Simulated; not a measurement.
**Single-point calculation, with input and output: HfSi2**

The run: single-point calculation of HfSi2 (Cmcm, 6 atoms in the cell). Method and program: DFT PBE, scalar-relativistic, plane waves, PAW, no spin polarisation.

Figures and captions count atoms from 1; the log counts them from 0 in places.

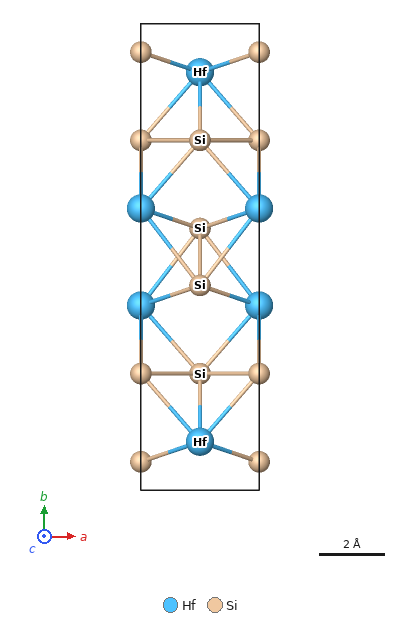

*The input geometry (ball-and-stick view of the cell 2 times as large as that of the calculation, set on its symmetry axes, along the c axis).*

## Input
```yaml
crystal:
  lattice:
    - [1.8440760925, -7.2774262955, 0.0]
    - [1.8440760925, 7.2774262955, 0.0]
    - [0.0, 0.0, 3.6288253403]
  atoms:
    - { symbol: Hf, position: [0.604, 0.396, 0.25] }
    - { symbol: Hf, position: [0.396, 0.604, 0.75] }
    - { symbol: Si, position: [0.939, 0.061, 0.25] }
    - { symbol: Si, position: [0.061, 0.939, 0.75] }
    - { symbol: Si, position: [0.25, 0.75, 0.25] }
    - { symbol: Si, position: [0.75, 0.25, 0.75] }
basis:
  ecutwfc: 420
  ecutrho_ratio: 4
kpoints:
  mp_grid: { grid: [8, 8, 8] }
hamiltonian:
  xc: pbe
scf:
  occupations: { method: gaussian, width: 0.05 }
output:
  forces: true
  stress: true
  eigenvalues: true
```

Run on 8 threads of Intel Xeon @ 2.50GHz (Skylake/Cascade Lake), 32 GiB of memory available, shared host.

Command:
```bash
dft run input.yaml --threads 8 --pin off --max-ram 15360MiB --backend cpu --events-out ev --progress --plain --runs-dir out
```

## The program's output
```
basis.fft_grid_basis auto: the FFT boxes are laid along the combinations [[1, 1, 0], [0, 1, 0], [0, 0, 1]] of the cell's own vectors, 3.688, 7.507 and 3.629 Å long. The dense box has 25×54×25 points. Along the cell's own vectors, as sized, it would have 54×54×25, 2.16 times as many. Of the 8 symmetry operations that the crystal satisfies within crystal.symmetry.tolerance (time reversal apart; of a slab, those that keep its plane) the dense box along the cell's own vectors carries 8, and the one as laid loses 4 of those. basis.fft_grid_basis: typed keeps the cell's own vectors: state it where this run's energies or levels are differenced outside the engine with another run's, or held beside a run that keeps those vectors.
Engine: dft, x86_64-unknown-linux-gnu
Pseudopotentials: kind: paw
Pseudopotential: Hf, paw, valence charge 26, recommended cutoff 420 eV (normal), Hf.paw
Pseudopotential: Si, paw, valence charge 4, recommended cutoff 420 eV (normal), Si.paw
Functional definition: PBE
  parameter kappa = 0.804
  parameter beta = 0.06672455060314922
  exchange = pbe_x(kappa = kappa, mu = beta*pi^2/3)
  correlation = pbe_c(beta = beta)
Crystal: 6 atoms, lattice volume = 97.399 Å³
Basis set: ecut = 420 eV, 1907 PW (Γ), FFT grids on a1+a2, a2, a3, exchange–correlation on 50×108×50 points (8 copies of the dense FFT grid, shifted against one another)
Bands: 41, of which v1, the nominal top of the filled ones, is band 34 counted from 1 (33 counted from 0)
Symmetry: 8 space group operations
Space group: Cmcm (ITA 63), of the structure as read, at distance tolerance 4.6e-5 Å
k-points: 105 of 512
Non-local potential: Hf, projectors of the file, l = 0: 3, l = 1: 2, l = 2: 2, l = 3: 3
Non-local potential: Si, projectors of the file, l = 0: 2, l = 1: 2, l = 2: 2
PAW form: soft (Blöchl's): semilocal exchange-correlation on the pseudo side does not see the compensation charge
PAW one-centre angular grid: Hf, 590 points (default); XC on 64 Gauss nodes
PAW one-centre angular grid: Si, 110 points (default); XC on 64 Gauss nodes
Initial density: superposition of atomic densities (neutral atoms: chi_scale 0, normalization atom), corrected by the library's trained network
Initial wavefunctions: pseudopotential atomic-orbital guess
Functional: x = pbe(κ = 0.804, μ = 0.2195149727645171), c = pbe(β = 0.06672455060314922)
SCF iter   1: F=—  HF=-33989.239914 eV  |F-HF|=—  |Δ(HF+E_count)|=         —  Δρ=3.03e-3  dr2=3.75e-2  ethr=1.77e-3  ⟨swp⟩=6.7  Hψ=17094  notcnv=0  defer=2
preconditioner: auto → Kerker (q_TF=auto, 2.570 Å⁻¹)  [metal: Δε(μ)=0.009 eV  Ē_g=10.957 eV  σ=0.050 eV  W_gap=0.10  n_scr=30 (ndim 8)  ℏωp=27.1 eV  f_vac=0.000  D(μ)=1.84/eV (n_scr^D=10)]
SCF iter   2: F=—  HF=-33989.238738 eV  |F-HF|=—  |Δ(HF+E_count)|=   1.18e-3  Δρ=1.82e-3  dr2=1.58e-2  ethr=5.52e-5  ⟨swp⟩=1.3  Hψ=5193  notcnv=0  defer=8
SCF iter   3: F=—  HF=-33989.237433 eV  |F-HF|=—  |Δ(HF+E_count)|=   1.30e-3  Δρ=3.57e-4  dr2=4.23e-4  ethr=2.32e-5  ⟨swp⟩=2.1  Hψ=5141  notcnv=0  defer=9
SCF iter   4: F=—  HF=-33989.237247 eV  |F-HF|=—  |Δ(HF+E_count)|=   1.87e-4  Δρ=3.08e-4  dr2=1.69e-4  ethr=6.23e-7  ⟨swp⟩=2.0  Hψ=7675  notcnv=0  defer=9
SCF iter   5: F=—  HF=-33989.237190 eV  |F-HF|=—  |Δ(HF+E_count)|=   5.61e-5  Δρ=1.02e-4  dr2=2.41e-5  ethr=2.49e-7  ⟨swp⟩=2.0  Hψ=6817  notcnv=0  defer=9
SCF iter   6: F=—  HF=-33989.237213 eV  |F-HF|=—  |Δ(HF+E_count)|=   2.23e-5  Δρ=3.12e-5  dr2=1.57e-6  ethr=3.54e-8  ⟨swp⟩=2.4  Hψ=6332  notcnv=0  defer=10
SCF iter   7: F=-33989.237213 eV  HF=-33989.237213 eV  |F-HF|=1.05e-8  |Δ(HF+E_count)|=   2.60e-7  Δρ=6.06e-6  dr2=5.46e-8  ethr=1.47e-10  ⟨swp⟩=7.9  Hψ=21864  notcnv=0
SCF 1 converged in 7 iterations: F = -33989.237213 eV  dr2 = 5.46e-8
  greatest PAW one-centre occupation: 0.998 electrons in one spin orbital (limit 2), on the Hf atom at site 1 (counted from 0), in its partial waves of l = 0
SCF converged after 7 iterations
Free energy (F): -33989.237213 eV
Harris-Foulkes:  -33989.237213 eV  (|F-HF|=1.05e-8)
Internal energy: -33989.234876 eV  (E = F + TS)
E sigma→0 (E₀):  -33989.236044 eV
Entropy (-TS):   -0.002336 eV (-0.389 meV/atom)
Fermi energy:    15.681085 eV
--- Per-component energies (eV) ---
  E_band       = -6.409434
  E_kinetic    = 1017.514387
  E_local      = -13121.104251  (includes V_loc(G=0)·N_el)
  E_nonlocal   = -2386.519136
  E_hartree    = 6186.026747
  E_xc         = -825.994752
  E_vxc        = -726.782729  (∫ρ·V_xc dr)
  E_paw        = -15905.009192  (= ΣΔE_a)
  E_vpaw       = 2838.440077  (= ΣTr[D̂ρ^β])
  E_aug_tail   = 0.000023  (compensation charges beyond the density's cutoff)
  E_ewald      = -8954.148702
  E_smearing   = -0.002336  (= −TS)
  E_closure    = -0.000000  (closes the sum)
  Σ components = -33989.237213   (vs F -33989.237213, Δ=0.00e0)
--- Forces (eV/Å), atoms counted from 1 ---
  atom   1  Hf     0.00000000    -0.21611761    -0.00000000
  atom   2  Hf     0.00000000     0.21611761     0.00000000
  atom   3  Si     0.00000000    -0.81867125    -0.00000000
  atom   4  Si     0.00000000     0.81867125     0.00000000
  atom   5  Si     0.00000000     0.04217291     0.00000000
  atom   6  Si     0.00000000    -0.04217291    -0.00000000
  max |Σ_I F_I| component: 1.11e-16 eV/Å
--- Stress (GPa, compression-positive) ---
        1.655473       0.000000       0.000000
        0.000000      -1.810530       0.000000
        0.000000       0.000000       2.844382
  P = ⅓ Tr σ = 0.8964 GPa (8.964 kbar)
--- Band table (eV; the first three rows and the last of 105) ---
  k-point 0: bands = ["-46.3113", "-46.3063", "-15.1352", "-15.0513", "-15.0338", "-15.0069", "-15.0030", "-14.9703", "2.9169", "3.6698", "3.6769", "3.6822", "3.6834", "3.6844", "3.6860", "3.6898", "3.6930", "3.6933", "3.6984", "3.6987", "3.6990", "3.7053", "3.7114", "5.1006", "6.7952", "11.8852", "12.4880", "12.5708", "12.7051", "12.9227", "13.0452", "13.4404", "13.5456", "15.8086", "16.8007", "16.8897", "17.3858", "17.3968", "17.4447", "17.8477", "18.0684"]
  k-point 1: bands = ["-46.3106", "-46.3060", "-15.1298", "-15.0487", "-15.0325", "-15.0323", "-14.9995", "-14.9905", "3.1114", "3.6719", "3.6766", "3.6816", "3.6835", "3.6860", "3.6862", "3.6878", "3.6949", "3.6952", "3.6967", "3.6990", "3.7004", "3.7046", "3.7093", "5.2450", "7.0126", "10.8138", "11.6534", "12.5980", "12.6756", "13.0711", "13.2193", "13.3940", "14.0919", "15.9054", "16.4282", "16.5629", "16.5764", "17.3923", "17.6664", "18.3734", "18.8034"]
  k-point 2: bands = ["-46.3088", "-46.3053", "-15.1198", "-15.0805", "-15.0420", "-15.0343", "-15.0296", "-15.0054", "3.6120", "3.6744", "3.6805", "3.6831", "3.6837", "3.6858", "3.6898", "3.6907", "3.6938", "3.6990", "3.6999", "3.7003", "3.7032", "3.7032", "3.7628", "5.6753", "7.6003", "9.1325", "10.1205", "12.4772", "12.9211", "13.1382", "13.2346", "13.4119", "14.9230", "15.0003", "15.8388", "16.2341", "16.8249", "17.4281", "18.2348", "18.3357", "18.8651"]
  k-point 104: bands = ["-46.3054", "-46.3054", "-15.1469", "-15.1469", "-15.0342", "-15.0342", "-15.0290", "-15.0290", "3.6686", "3.6686", "3.6787", "3.6787", "3.6850", "3.6850", "3.6895", "3.6895", "3.6990", "3.6990", "3.7032", "3.7032", "3.7080", "3.7080", "6.1360", "6.1360", "6.7126", "6.7126", "11.4155", "11.4155", "12.2732", "12.2732", "13.1812", "13.1812", "14.7308", "14.7308", "15.7096", "15.7096", "18.1337", "18.1337", "18.9177", "18.9177", "18.9216"]
```

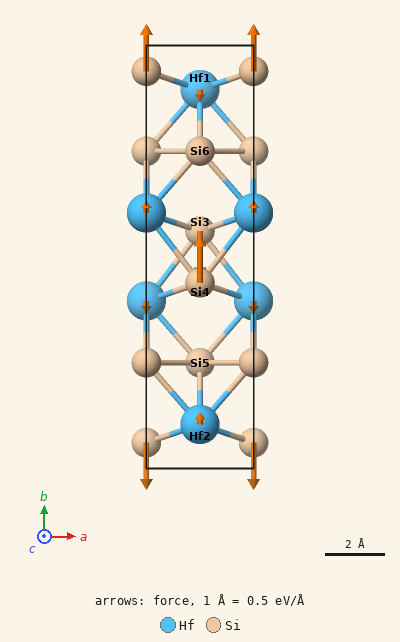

*Forces on the atoms as orange arrows (ball-and-stick view of the cell 2 times as large as that of the calculation, set on its symmetry axes, along the c axis; atoms are numbered from 1 in the order of the input); the smallest are left out.*

The largest act on Si3, Si4 (0.82 eV/Å). The geometry is not a stationary point of this energy.

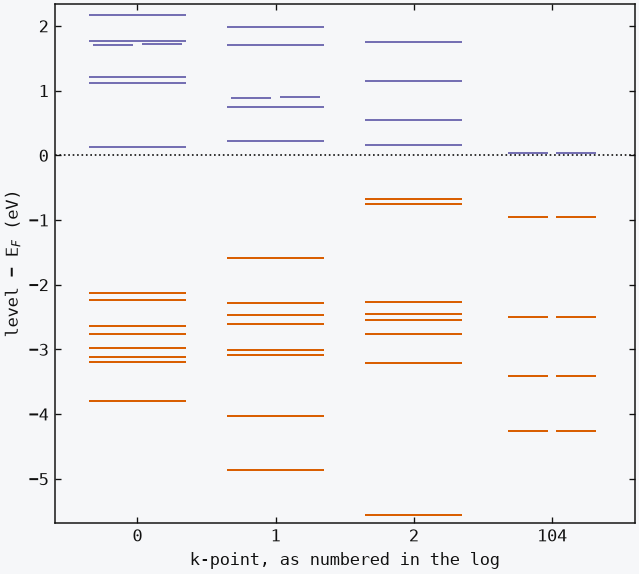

*Kohn–Sham levels near the Fermi level (dotted) at the few k-points that the log prints; levels within 0.02 eV of each other stand side by side.*

The system is metallic on the full mesh.

## Results in brief

- outcome: converged
- space group (tolerance 0.01 Å): Cmcm (63)
- electrons treated: 68
- free energy: −33989.2372 eV
- Fermi energy: 15.681 eV
- gap on the k-point mesh: none (metallic)
- pressure: 0.90 GPa
- largest force (length of the vector): 0.819 eV/Å
- wall time: 5.3 s (CPU time 36 s)
- peak memory: 0.77 GiB

## Notes

Spin–orbit coupling is left out, which matters for Hf.
